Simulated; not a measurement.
Be3N2

The calculation's input:

```
crystal:
  lattice:
    - [1.3719426917, 0.7920914853, 6.2516482085]
    - [-1.3719426917, 0.7920914853, 6.2516482085]
    - [0.0, -1.5841829618, 6.2516482096]
  atoms:
    - { symbol: Be, position: [0.5835169836, 0.5835169836, 0.5835169836] }
    - { symbol: Be, position: [0.4164830164, 0.4164830164, 0.4164830164] }
    - { symbol: Be, position: [0.0, 0.0, 0.0] }
    - { symbol: "N", position: [0.2692904771, 0.2692904771, 0.2692904771] }
    - { symbol: "N", position: [0.7307095229, 0.7307095229, 0.7307095229] }
kpoints:
  mp_grid: { grid: [12, 12, 12] }
  band_path:
    path:
      - [0.0, 0.0, 0.0]
      - [0.5, 0.5, 0.5]
      - [0.8226311998, 0.1773688002, 0.5]
      - [0.5, -0.1773688002, 0.1773688002]
      - [0.5, 0.0, 0.0]
      - [0.3386844001, -0.3386844001, 0.0]
      - [0.6613155999, 0.0, 0.3386844001]
      - [0.5, 0.0, 0.5]
    npoints: 1
hamiltonian:
  xc: r2scan
  dispersion: rvv10
scf:
  occupations: { method: fermi_dirac, width: 0.03 }
  n_extra_bands: 5
output:
  forces: true
  stress: true
  eigenvalues: true
  write_density: true
  write_potential: true
  elf: true
  volumetric_format: npy
```

Command:

```sh
dft run input.yaml --threads 2 --pin off --max-ram 2211MiB --backend cpu --events-out ev --progress --plain --runs-dir out
```

Below, planes, directions and counts refer to the conventional cell (a = 2.74 Å, b = 2.74 Å, c = 18.75 Å, α = 90.00°, β = 90.00°, γ = 120.00°).

Space group R-3m; a cell that goes back to a database of computed crystals (as listed there, or changed since), not necessarily the ambient phase; started from the Li3Al2-166 prototype, which need not be the ambient phase.

All numbers below come from DFT, r2SCAN+rVV10, plane waves, PAW.

### What will maps of the valence pseudo-density and electron localisation function show?

Be–N (1.62 Å): the density is about 1 e/Å³ at the midpoint; the ELF peaks at about 0.90 between the atoms.

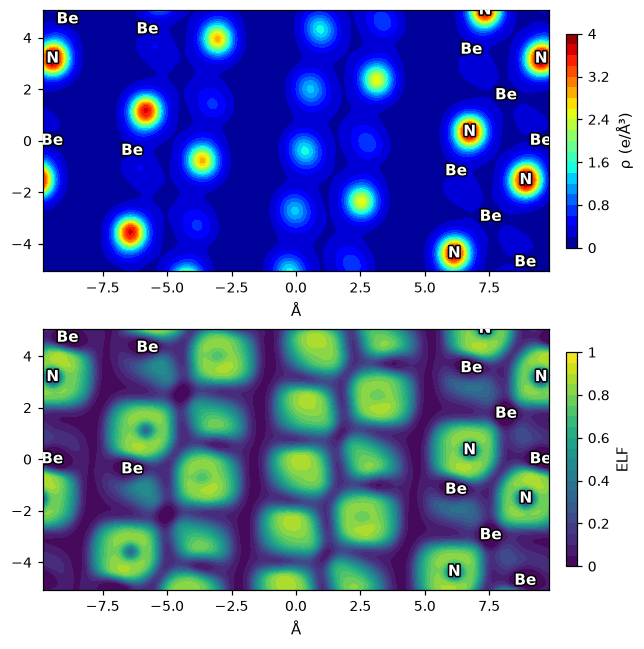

Computed valence pseudo-density and electron localisation function on the (111) plane of the conventional cell, in this order. Atoms just off the plane (Be, 0.3 Å away and N, 0.3 Å away) can leave unmarked features too.

In a PAW calculation such maps are meaningful between the atoms, not at the nuclei.

Time and hardware: the r2SCAN+rVV10 single point behind this (5 atoms in its input) took 14 s of wall time on 2 threads of Arm Neoverse V1, with a peak memory of 0.54 GiB. The host was shared, so the time is rough. The program was a development build.
